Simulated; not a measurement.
O31HSr32: several calculations on one system

### Relaxation

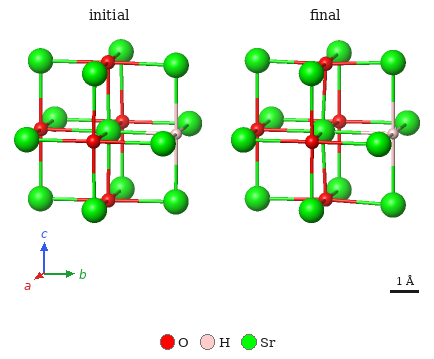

The structure of a defect cell of composition O31HSr32 (cell charge +1) before (left) and after (right) a relaxation, at one scale.

Style: ball-and-stick. Shown: the atoms within 4.2 Å of the atom that moves most (axes of the cell of the calculation), slightly off an axis.

Computed with an electronic-structure code, DFT, PBEsol, PAW, plane waves. Settings: plane-wave cutoff 420 eV; k-point mesh 1 × 1 × 1; mesh shifted by (0.25, 0.25, 0.25); no spin polarisation; atoms relaxed in a fixed cell; force threshold 0.03 eV/Å; at most 80 steps.

Describe what moved and what it gained.

Answer. Over 5 geometry steps the energy falls by 0.659 eV per cell of the calculation. The largest force component goes from 1.3 to 0.0036 eV/Å. The atom that moves furthest is a Sr atom (0.12 Å along −b). By element the largest moves are Sr 0.12 Å, O 0.07 Å, H 0.03 Å. The cell stays as it was. Near-neighbour distances that change, for instance: Sr–Sr 3.600 → 3.771 Å, H–Sr 2.541 → 2.667 Å, O–Sr 2.555 → 2.456 Å, H–Sr 2.569 → 2.667 Å. Bond angles that change, for instance: O–Sr–O 88.3° → 92.8°, O–Sr–O 178.7° → 174.4°, O–Sr–O 89.0° → 92.8°. Cost: 7 s on 1 × NVIDIA GB300 Max-Q with 8 threads of Arm Neoverse-V2, peak memory 1.8 GiB.

Limits of the set-up: the cell is charged, on a uniform background, and energies carry no finite-size correction.

### Relaxation

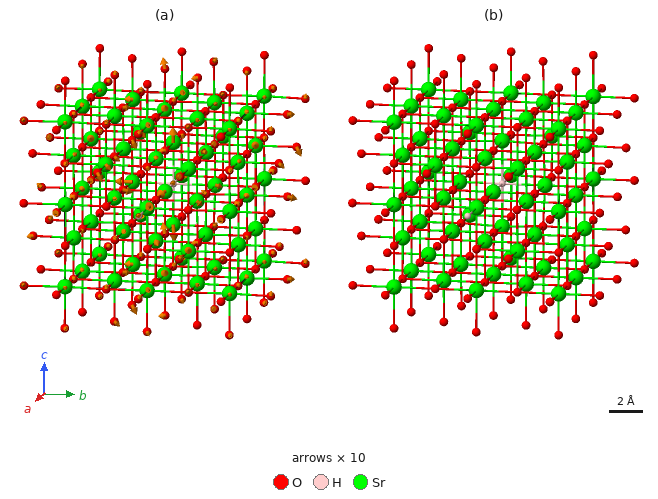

The structure of a defect cell of composition O$_{31}$HSr$_{32}$ (cell charge −1) before (left) and after (right) a relaxation, at one scale. The orange arrows give the displacements, magnified 10 times.

The picture is a ball-and-stick view of the cell of the calculation, seen slightly off an axis.

Level of theory: DFT, PBEsol, PAW, plane waves. (plane-wave cutoff 420 eV; k-point mesh 1 × 1 × 1; mesh shifted by (0.25, 0.25, 0.25); no spin polarisation; atoms relaxed in a fixed cell; force threshold 0.03 eV/Å; at most 80 steps)

**Summarise the run.**

The atom that moves furthest is a Sr atom (0.12 Å along −b). Largest moves by element: Sr 0.12 Å, O 0.07 Å, H 0.03 Å. The lattice vectors keep their values. Near-neighbour distances that change, for instance: Sr–Sr 3.600 → 3.765 Å, O–Sr 2.595 → 2.462 Å, H–Sr 2.541 → 2.660 Å, Sr–Sr 3.663 → 3.566 Å. Bond angles that change, for instance: Sr–O–Sr 88.6° → 95.6°, Sr–O–Sr 89.0° → 95.4°, Sr–O–Sr 90.6° → 95.5°. The energy falls by 0.488 eV per cell of the calculation in 3 geometry steps. The largest force component goes from 1.1 to 0.015 eV/Å. The run took 6 s on 1 × NVIDIA GB300 Max-Q with 8 threads of Arm Neoverse-V2, peak memory 1.8 GiB.

Limits of the set-up: the cell is charged, on a uniform background, and energies carry no finite-size correction.

### Defect

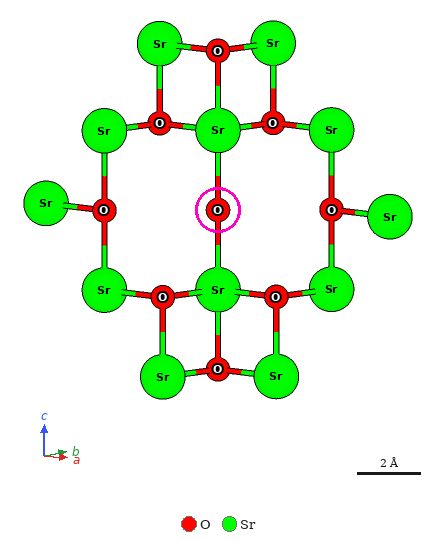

Perfect SrO. Style: ball-and-stick. Shown: the atoms within 6.0 Å of one point, in a slice 3.4 Å thick across the line of sight, from a free direction.

Level of theory: DFT, PBEsol, PAW, plane waves. Set-up: plane-wave cutoff 420 eV; k-point mesh 1 × 1 × 1; mesh shifted by (0.25, 0.25, 0.25); no spin polarisation. Fermi-Dirac smearing of 0.01 eV. A uniform background neutralises the charged cell. The axes drawn are those of the host's conventional cell.

An oxygen atom is replaced by hydrogen at the ringed place, in charge state +1. The supercell has 64 sites, and the atoms are relaxed at the host's cell.

### Predict the relaxed surroundings of the defect.

In the host the O atom has 6 Sr at 2.56 Å; the H atom ends with 6 Sr at 2.67 Å. Of the host's atoms, a strontium atom moves furthest from its site, by 0.11 Å.

The relaxed defect, seen from the same direction:

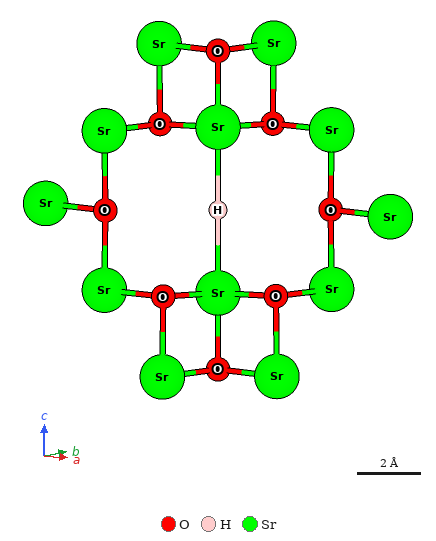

Limits of the set-up: the cell is charged, on a uniform background, and energies carry no finite-size correction.
